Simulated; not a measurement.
System: fluorite-type ZrO₂, space group Fm-3m (No. 225), 3 atoms in the primitive cell, relaxed with r2SCAN; cubic a = 5.089 Å. Starting point: PBE, built-in PAW set, no spin polarisation, no spin-orbit coupling, 6×6×6 k mesh, 420 eV cutoff, fixed occupations. Many-body step: G0W0 with empty bands 98, screening cutoff 120 eV and frequency treatment contour deformation.

In PBE the smallest gap over these k points is 3.36 eV, with direct gaps of 3.80 eV at X, 3.89 eV at Γ and 5.64 eV at L.

What does G0W0 give?

Answer. Over the k points that were corrected, the smallest gap goes from 3.36 eV in PBE (X to Γ) to 4.70 eV in G0W0 (X to Γ), a change of +1.34 eV (+40 %). Counted from the valence top, the lowest empty level moves by +1.28 eV at X, +1.34 eV at Γ and +1.41 eV at L; over the 14 points that were corrected the shifts run from +1.28 to +1.42 eV: a spread of 0.14 eV on a mean of 1.36 eV, so one scissor shift describes this level well. The top filled level also moves against the valence top, by −0.20 eV at L. The quasiparticle weight (renormalisation factor) lies between 0.75 and 0.80 for the top filled and first empty levels.

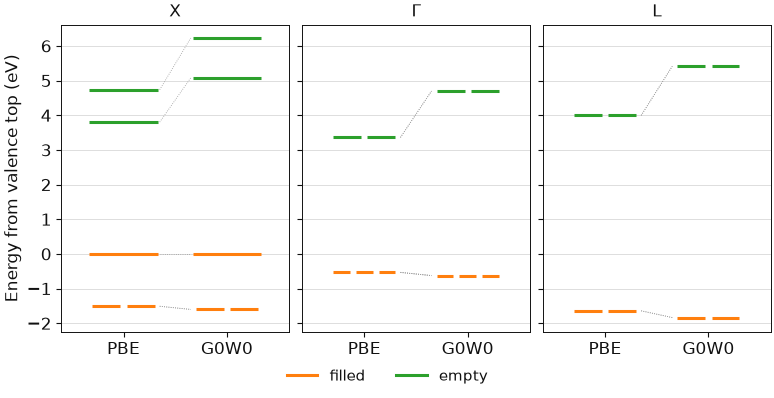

Levels at X, Γ and L in PBE and in G0W0, each set counted from its own valence top. Degenerate partners of corrected states are drawn at the same energy.

```csv
k point,PBE direct gap (eV),G0W0 direct gap (eV)
X,3.80,5.08
Γ,3.89,5.32
L,5.64,7.25
```

The usual form of ZrO2 is monoclinic (baddeleyite). Bands, cutoffs and mesh are finite, so these values aren't at the basis limit.

Cost: the run behind this (3 atoms in its input) took 9.8 s of wall time on 4 threads of Intel Xeon 6975P-C (Granite Rapids), with a peak memory of 0.38 GiB. The command was `dft run input.yaml --threads 4 --pin off --max-ram 7372MiB --backend cpu --events-out ev --progress --plain --runs-dir out`. The host was shared, so the time is rough. The program was a development build.
